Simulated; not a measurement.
# Run report: La$_{2}$NiO$_{4}$, band-structure calculation (part 1 of 2)

System: La$_{2}$NiO$_{4}$ (I4/mmm, 7 atoms in the cell).
Method: DFT with r2SCAN, PAW plane waves, Ueff = 5.73 eV on Ni d, spin-polarised.

The structure is a generated one, with these elements put on the sites of a known structure type; it need not be a known phase. Figures and captions count atoms from 1; the log counts them from 0 in places.

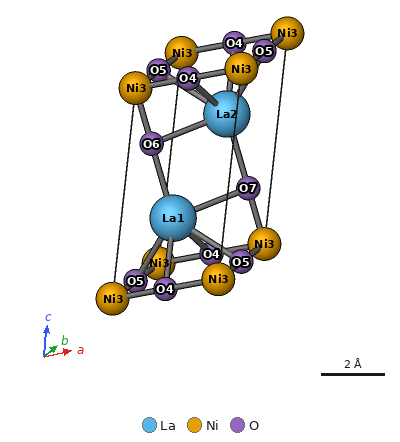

**Figure 1.** The structure as given in the input (ball-and-stick view of the cell of the calculation, seen slightly off an axis; atoms are numbered from 1 in the order of the input).

## Summary

```csv
quantity,value
outcome,converged
space group (tolerance 0.01 Å),I4/mmm (139)
electrons treated,64
free energy,−20656.4052 eV
Fermi energy,14.389 eV
net moment of the cell,1.88 μB
integrated absolute moment,1.92 μB
pressure,6.07 GPa
electronic character,metal
largest force (length of the vector),4.788 eV/Å
hardware,"1 thread of an x86-64 CPU, shared host"
wall time,2.2 min
peak memory,1.3 GiB
```

## Input
```yaml
crystal:
  lattice:
    - [0.0, 3.84489112, 0.0]
    - [3.84489112, 0.0, 0.0]
    - [1.92244506, 1.92244506, -6.23656357]
  atoms:
    - { symbol: La, position: [0.355, 0.355, 0.29] }
    - { symbol: La, position: [0.645, 0.645, 0.71] }
    - { symbol: Ni, position: [0.0, 0.0, 0.0] }
    - { symbol: O, position: [0.5, 0.0, 0.0] }
    - { symbol: O, position: [0.0, 0.5, 0.0] }
    - { symbol: O, position: [0.152, 0.152, 0.696] }
    - { symbol: O, position: [0.848, 0.848, 0.304] }
  symmetry: { detect: false, time_reversal: true }
kpoints:
  mp_grid: { grid: [5, 5, 5], shift: [0, 0, 0] }
  band_path:
    path:
      - [0.0, 0.0, 0.0]
      - [0.5, 0.5, 0.5]
      - [0.5, 0.5, 0.25]
      - [0.0, 0.5, 0.0]
      - [0.0, 0.0, 0.0]
      - [0.0, 0.0, -0.5]
      - [0.0, 0.45248974, -0.27375513]
      - [0.0, 0.54751026, 0.27375513]
      - [0.0, 0.0, 0.0]
      - [0.5, 0.5, 0.5]
      - [0.45248974, 0.54751026, 0.5]
    npoints: 7
magnetization:
  spin_polarized: true
scf:
  occupations: { method: fermi_dirac }
  lower_state_search: "off"
  max_iter: 200
hamiltonian:
  pseudopotentials: { kind: paw }
  xc: r2scan
  hubbard:
    projectors: all-electron-ortho-atomic
    sites: [{ species: Ni, l: d, u_eff: 5.73 }]
basis:
  ecutwfc: 500
  fft_grid_basis: typed
output:
  forces: true
  stress: true
  eigenvalues: true
  bader: true
  populations: true
  elf: true
  write_potential: true
  volumetric_format: npy
  dos:
    e_range: [-12, 8]
    de: 0.05
    projected: { site_lists: { La: [La], Ni: [Ni], O: [O] } }
  write_density: true
checkpoint:
  read: saved_state
```

Command:
```bash
dft run input.yaml --threads 1 --pin off --max-ram 2560MiB --backend cpu --events-out ev --progress --plain --runs-dir out
```

## The program's output
```
La: projections on atomic orbitals take those of the free atom [Kr 4d10] 4f0 5s2 5p6 5d1 6s2, of charge +0.00 (hamiltonian.pseudopotentials.projection_atoms); the dataset's partial waves leave at most 1.9e-5 of an orbital's norm unspanned inside its sphere
Ni: projections on atomic orbitals take those of the free atom [Ne] 3s2 3p6 3d8 4s2, of charge +0.00 (hamiltonian.pseudopotentials.projection_atoms); the dataset's partial waves leave at most 1.6e-6 of an orbital's norm unspanned inside its sphere
O: projections on atomic orbitals take those of the free atom [He] 2s2 2p4, of charge +0.00 (hamiltonian.pseudopotentials.projection_atoms); the dataset's partial waves leave at most 1.9e-8 of an orbital's norm unspanned inside its sphere
band count auto-derived: 40 (N_el = 64.0; filled up to band 32; 39 by the electrons, moments and atoms)
Engine: dft, x86_64-unknown-linux-gnu
Pseudopotentials: kind: paw
Pseudopotential: La, paw, valence charge 11, recommended cutoff 500 eV (meta_gga), La.paw
Pseudopotential: Ni, paw, valence charge 18, recommended cutoff 500 eV (meta_gga), Ni.paw
Pseudopotential: O, paw, valence charge 6, recommended cutoff 500 eV (meta_gga), O.paw
Functional definition: r2SCAN
  parameter k0 = 0.174
  parameter k1 = 0.065
  parameter a1 = 4.9479
  exchange = r2scan_x(k0 = k0, k1 = k1, a1 = a1)
  correlation = r2scan_c
Crystal: 7 atoms, lattice volume = 92.196 Å³
Basis set: ecut = 500 eV, 2315 PW (Γ), exchange–correlation on 120×120×200 points (64 copies of the dense FFT grid, shifted against one another)
Bands: 40, of which v1, the nominal top of the filled ones, is band 32 counted from 1 (31 counted from 0)
Symmetry: 1 space group operations
k-points: 63 of 125 (time reversal used)
Non-local potential: La, projectors of the file, l = 0: 3, l = 1: 2, l = 2: 2, l = 3: 3
Non-local potential: Ni, projectors of the file, l = 0: 3, l = 1: 2, l = 2: 3, l = 3: 1
Non-local potential: O, projectors of the file, l = 0: 2, l = 1: 2, l = 2: 1
PAW form: soft (Blöchl's): semilocal exchange-correlation on the pseudo side does not see the compensation charge
PAW frozen core: La, regenerated for the run's functional (the file was generated under x = pbe(κ = 0.804, μ = 0.2195149727645171), c = pbe(β = 0.06672455060314922))
PAW frozen core: Ni, regenerated for the run's functional (the file was generated under x = pbe(κ = 0.804, μ = 0.2195149727645171), c = pbe(β = 0.06672455060314922))
PAW frozen core: O, regenerated for the run's functional (the file was generated under x = pbe(κ = 0.804, μ = 0.2195149727645171), c = pbe(β = 0.06672455060314922))
PAW one-centre angular grid: La, 974 points (default); XC on 160 Gauss nodes
PAW one-centre angular grid: Ni, 590 points (default); XC on 160 Gauss nodes
PAW one-centre angular grid: O, 302 points (default); XC on 160 Gauss nodes
Initial density: read from a saved state, or passed on in memory by an earlier SCF of this step, an earlier step, the calling program or the single point that the run made first
Initial wavefunctions: pseudopotential atomic-orbital guess
Functional: x = r2scan, c = r2scan; τ floored in thin density (d = 2e-4 eV/Å³)
iter 1 solved again at ethr=6.25e-5 eV; its pass at ethr=3.10e-3 eV (dr2=4.00e-2 eV) is discarded
SCF iter   1: F=-20656.324308 eV  HF=-20654.741880 eV  |F-HF|=1.58e0  |Δ(HF+E_count)|=         —  Δρ=2.60e-2 (↑6.18e-3 ↓2.60e-2)  dr2=4.04e-2  dr2_τ=3.24e-3  dr2_m=1.75e-1  M=1.827 μB ∫|m|=1.963 μB  β_m=0.30  ethr=6.25e-5  ⟨swp⟩=2.2  Hψ=28391  notcnv=0
preconditioner: auto → Kerker (q_TF=auto, 2.567 Å⁻¹)  [metal: Δε(μ)=0.074 eV  Ē_g=11.866 eV  σ=0.100 eV  W_gap=0.18  n_scr=32 (ndim 8)  ℏωp=27.9 eV  f_vac=0.004  D(μ)=0.70/eV (n_scr^D=2)]
spin=Collinear: Kerker preconditioning applied to the charge; magnetization (m = ρ↑ − ρ↓) channel mixes plain (no charge-response kernel on spin).
SCF iter   2: F=-20656.375985 eV  HF=-20655.680395 eV  |F-HF|=6.96e-1  |Δ(HF+E_count)|=   9.39e-1  Δρ=1.85e-2 (↑4.26e-3 ↓1.85e-2)  dr2=1.73e-2  dr2_τ=4.16e-2  dr2_m=8.82e-2  M=1.853 μB ∫|m|=1.934 μB  β_m=0.65  ethr=6.25e-5  ⟨swp⟩=2.5  Hψ=10669  notcnv=0
SCF iter   3: F=-20656.402318 eV  HF=-20656.402522 eV  |F-HF|=2.04e-4  |Δ(HF+E_count)|=   7.22e-1  Δρ=1.56e-3 (↑1.12e-3 ↓1.56e-3)  dr2=4.24e-3  dr2_τ=3.83e-4  dr2_m=3.18e-4  M=1.877 μB ∫|m|=1.923 μB  β_m=0.59  ethr=2.71e-5  ⟨swp⟩=2.5  Hψ=11425  notcnv=0
SCF iter   4: F=-20656.405024 eV  HF=-20656.404911 eV  |F-HF|=1.13e-4  |Δ(HF+E_count)|=   2.39e-3  Δρ=4.59e-4 (↑2.30e-4 ↓4.59e-4)  dr2=3.53e-4  dr2_τ=1.73e-5  dr2_m=6.65e-5  M=1.878 μB ∫|m|=1.923 μB  β_m=0.63  ethr=6.63e-6  ⟨swp⟩=2.0  Hψ=8873  notcnv=0
SCF iter   5: F=-20656.405074 eV  HF=-20656.405176 eV  |F-HF|=1.02e-4  |Δ(HF+E_count)|=   2.65e-4  Δρ=3.02e-4 (↑1.83e-4 ↓3.02e-4)  dr2=2.53e-4  dr2_τ=2.73e-6  dr2_m=2.74e-5  M=1.878 μB ∫|m|=1.922 μB  β_m=0.82  ethr=5.51e-7  ⟨swp⟩=2.3  Hψ=8947  notcnv=0
SCF iter   6: F=-20656.405166 eV  HF=-20656.405246 eV  |F-HF|=8.05e-5  |Δ(HF+E_count)|=   6.98e-5  Δρ=2.16e-4 (↑1.40e-4 ↓2.16e-4)  dr2=1.11e-4  dr2_τ=1.51e-6  dr2_m=7.24e-6  M=1.879 μB ∫|m|=1.921 μB  β_m=0.70  ethr=3.96e-7  ⟨swp⟩=2.4  Hψ=8965  notcnv=0
SCF iter   7: F=-20656.405226 eV  HF=-20656.405244 eV  |F-HF|=1.82e-5  |Δ(HF+E_count)|=   1.84e-6  Δρ=7.78e-5 (↑3.94e-5 ↓7.78e-5)  dr2=2.92e-5  dr2_τ=2.49e-7  dr2_m=1.59e-6  M=1.878 μB ∫|m|=1.920 μB  β_m=0.85  ethr=1.74e-7  ⟨swp⟩=2.5  Hψ=9361  notcnv=0
SCF iter   8: F=-20656.405236 eV  HF=-20656.405241 eV  |F-HF|=4.94e-6  |Δ(HF+E_count)|=   2.84e-6  Δρ=5.27e-5 (↑2.99e-5 ↓5.27e-5)  dr2=6.14e-6  dr2_τ=1.89e-7  dr2_m=1.96e-7  M=1.878 μB ∫|m|=1.920 μB  β_m=0.73  ethr=4.56e-8  ⟨swp⟩=2.0  Hψ=8202  notcnv=0
SCF iter   9: F=-20656.405241 eV  HF=-20656.405241 eV  |F-HF|=1.94e-7  |Δ(HF+E_count)|=   5.39e-7  Δρ=1.33e-5 (↑1.33e-5 ↓1.17e-5)  dr2=5.26e-7  dr2_τ=9.69e-9  dr2_m=6.90e-8  M=1.878 μB ∫|m|=1.920 μB  β_m=0.87  ethr=9.59e-9  ⟨swp⟩=2.2  Hψ=8094  notcnv=0
SCF iter  10: F=-20656.405241 eV  HF=-20656.405241 eV  |F-HF|=7.78e-9  |Δ(HF+E_count)|=   7.12e-8  Δρ=4.57e-6 (↑4.57e-6 ↓4.48e-6)  dr2=2.06e-8  dr2_τ=8.62e-10  dr2_m=1.27e-8  M=1.878 μB ∫|m|=1.920 μB  ethr=1.56e-10  ⟨swp⟩=10.3  Hψ=42106  notcnv=0
SCF 1 converged in 10 iterations: F = -20656.405241 eV  dr2 = 2.06e-8
  greatest PAW one-centre occupation: 1.003 electrons in one spin orbital (limit 2), on the Ni atom at site 2 (counted from 0), in its partial waves of l = 1
```

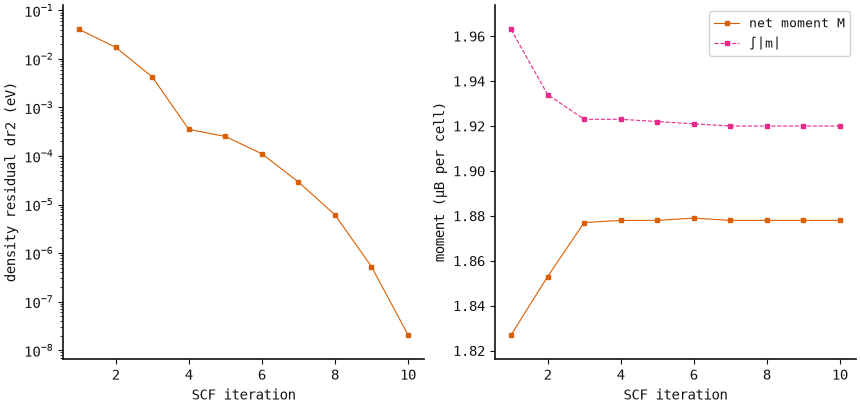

**Figure 2.** Convergence of the self-consistent field: density residual dr2 and magnetic moment against the SCF iteration. The residual falls at every step. The net moment stays at 1.9 μB per cell.

```
NSCF: frozen V_eff on 71 k-points
SCF converged after 10 iterations
Magnetization: 1.8783 μB (32.9392 up, 31.0608 down)
Absolute magnetization: 1.9193 μB (∫|ρ↑−ρ↓|, with the PAW one-centre terms)
Spin contamination: 0.0591 ħ² per cell (⟨S²⟩ above its minimum at these occupations)
Per-site moments (μB) at R_I (Å): [(0.008235817236707832, 1.0444684838857565), (0.008235818657537185, 1.044468483885757), (1.6408985243057885, 0.7820650716780051), (0.03242382985356002, 0.7930087935000001), (0.03242284154076186, 0.7930087935000001), (0.02925210869704968, 0.7820650716780053), (0.02925213374607496, 0.7820650716780051)]
Free energy (F): -20656.405241 eV
Harris-Foulkes:  -20656.405241 eV  (|F-HF|=7.78e-9)
Internal energy: -20656.380584 eV  (E = F + TS)
E sigma→0 (E₀):  -20656.392912 eV
Entropy (-TS):   -0.024657 eV (-3.522 meV/atom)
Fermi energy:    14.389094 eV
--- Per-component energies (eV) ---
  E_band       = -345.685386
  E_kinetic    = 1368.753003
  E_local      = -7491.704279  (includes V_loc(G=0)·N_el)
  E_nonlocal   = 1025.534794
  E_hartree    = 3208.260514
  E_xc         = -640.133129
  E_vxc        = -863.601303  (∫ρ·V_xc dr)
  E_hubbard    = 1.006835  (on-site DFT+U / exact-exchange correction)
  E_vhub       = -21.484784  (the Hubbard potential's part of the band-sum identity)
  E_paw        = -13159.811767  (= ΣΔE_a)
  E_vpaw       = -830.906163  (= ΣTr[D̂ρ^β])
  E_aug_tail   = 0.004718  (compensation charges beyond the density's cutoff)
  E_vtau       = 51.198838  (kinetic-family band-sum trace: ∫τ·v_τ [+ j·A + Jᵃ·Aᵃ] dr)
  E_ewald      = -4968.000466
  E_core_change = -0.290807  (= ΣΔE_core)
  E_smearing   = -0.024657  (= −TS)
  E_closure    = 0.000000  (closes the sum)
  Σ components = -20656.405241   (vs F -20656.405241, Δ=0.00e0)
--- Forces (eV/Å), atoms counted from 1 ---
  atom   1  La    -0.00000058    -0.00000717     2.63209934
  atom   2  La     0.00000059     0.00000720    -2.63209914
  atom   3  Ni    -0.00000004     0.00000015    -0.00000028
  atom   4  O     -0.00000002    -0.00000003    -0.00000001
  atom   5  O      0.00000005     0.00000001    -0.00000001
  atom   6  O      0.00009411     0.00000313     4.78848406
  atom   7  O     -0.00009412    -0.00000316    -4.78848393
  max |Σ_I F_I| component: 1.29e-7 eV/Å
--- Stress (GPa, compression-positive) ---
        4.802468       0.000038       0.000136
       -0.000028       4.802472      -0.000036
       -0.000258      -0.000031       8.591539
  P = ⅓ Tr σ = 6.0655 GPa (60.655 kbar)
--- Band table (eV; the first three rows and the last of 126) ---
```
